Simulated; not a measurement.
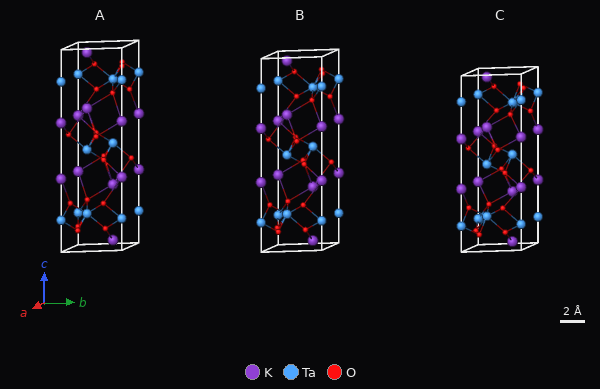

3 geometries from one relaxation of a crystal of KTaO$_{3}$ (built on the NaNbO3-148 type type), in shuffled order. A ball-and-stick model of the conventional cell (3 times the calculation's cell), seen slightly off an axis. Lengths and directions refer to the drawn axes.

The calculation used DFT, PBEsol, plane waves, PAW. (plane-wave cutoff 420 eV; k-point mesh 6 × 6 × 6; occupations fermi dirac; smearing width 0.03 eV; no spin polarisation; cell and atoms relaxed; force threshold 0.01 eV/Å; at most 120 steps)

> Put them in the order of the run, from the start to the converged end.

C, B, A. They are steps 0, 2, 21, at +1.875 eV per cell of the calculation, +0.307 eV per cell of the calculation relative to the last. The energy falls by 1.875 eV per cell of the calculation in 15 accepted moves (21 points after the start). Largest force component: 1.4 eV/Å at the start, 0.0031 eV/Å at the end. Pressure: 11.19 GPa at the start and −0.01 GPa at the end. The line search rejected the trial steps at points 4, 7 of the run, counted from 0. At 4 points the geometry stayed and the basis and grid were re-selected for the new cell (energy shift of 0.184 eV per cell of the calculation at most each time). The largest moves relative to the cell, 0.23 Å, are those of O atoms. Largest moves by element: O 0.23 Å, Ta 0.18 Å, K 0.08 Å. Cell: a = b 5.354 → 5.431 Å (+1.4 %), c 15.412 → 17.703 Å (+14.9 %). Volume +18.2 %. Among the contacts that change: K–O 2.419 → 2.800 Å, K–Ta 3.238 → 3.613 Å, K–O 2.340 → 2.626 Å, K–K 3.180 → 3.295 Å. Bond angles that change, for instance: O–K–O 70.0° → 59.0°, O–Ta–O 98.7° → 108.8°, K–O–K 83.8° → 74.7°. The space group stays R-3 (No. 148). Cost: 100 s on 4 threads of Arm Neoverse V1, on a shared host, peak memory 0.67 GiB.
